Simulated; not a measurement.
Structure (in its standard cell), the end point of a relaxation with DFT, BLYP, plane waves (420 eV) with PAW, scalar-relativistic; the starting structure was generated, so it need not be a known form of this composition:

```cif
data_structure
_symmetry_space_group_name_H-M 'Pm-3n'
_symmetry_Int_Tables_number 223
_cell_length_a 4.9850
_cell_length_b 4.9850
_cell_length_c 4.9850
_cell_angle_alpha 90.000
_cell_angle_beta 90.000
_cell_angle_gamma 90.000
_cell_volume 123.88
loop_
_atom_site_label
_atom_site_type_symbol
_atom_site_symmetry_multiplicity
_atom_site_Wyckoff_symbol
_atom_site_fract_x
_atom_site_fract_y
_atom_site_fract_z
_atom_site_occupancy
Os1 Os 2 a 0.00000 0.00000 0.00000 1
Os2 Os 6 c 0.25000 0.00000 0.50000 1
```

What does the kinematic electron diffraction pattern along [221] look like at 80 kV (B = 0.3 Å²)?

Answer. The spots form a centred rectangular net whose two shortest vectors correspond to d = 3.52 Å and 2.23 Å, 71.6° apart. They are 1 -1 0 (itself too weak to see) and 1 0 -2. The pattern has symmetry 2mm. A glide plane extinguishes reflections such as 1 -2 2, 2 -1 -2, 2 -3 2; reflections such as 1 2 -6, 2 1 -6, 5 -6 2 are allowed by the space group but vanish because the atoms sit on special positions; reflections such as 1 -1 0, 2 -2 0, 3 -3 0 are allowed by the space group alone, but for these atoms absent or too weak to see.

Strongest reflections with d > 0.82 Å, one of each family (|F|² from tabulated Gaussian fits of the electron scattering factors, times a small damping for the curvature of the Ewald sphere):

```
    hkl  d (Å)  I (strongest = 100)
 1 0 -2  2.229                  100
 4 -4 0  0.881                   50
 2 0 -4  1.115                   24
4 -3 -2  0.926                   15
4 -2 -4  0.831                   10
```

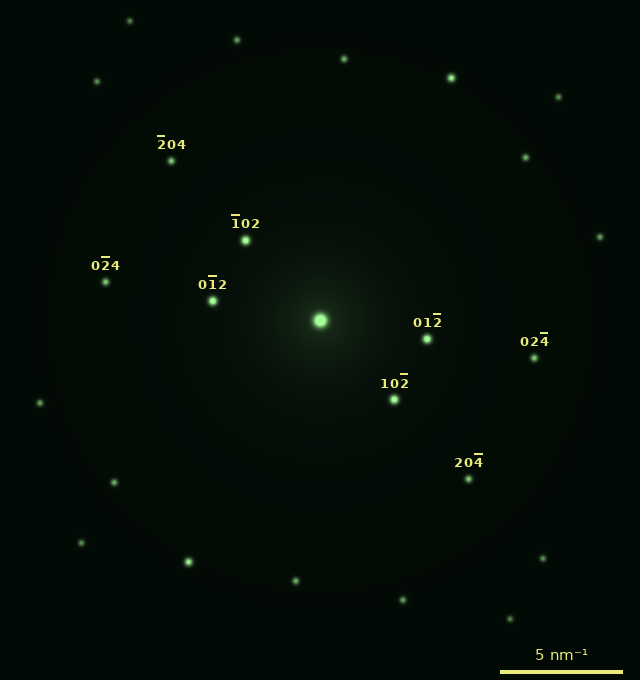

Calculated pattern, seen from the source side with [221] pointing towards the source.

Timing: a run of the BLYP relaxation behind this (8 atoms in its input) took 8 s on 4 threads of Arm Neoverse V1, with a peak memory of 0.53 GiB. Launch command: `dft run input.yaml --threads 4 --pin off --max-ram 8192MiB --backend cpu --events-out ev --progress --plain --runs-dir out`. The host was shared, and the program was a development build.
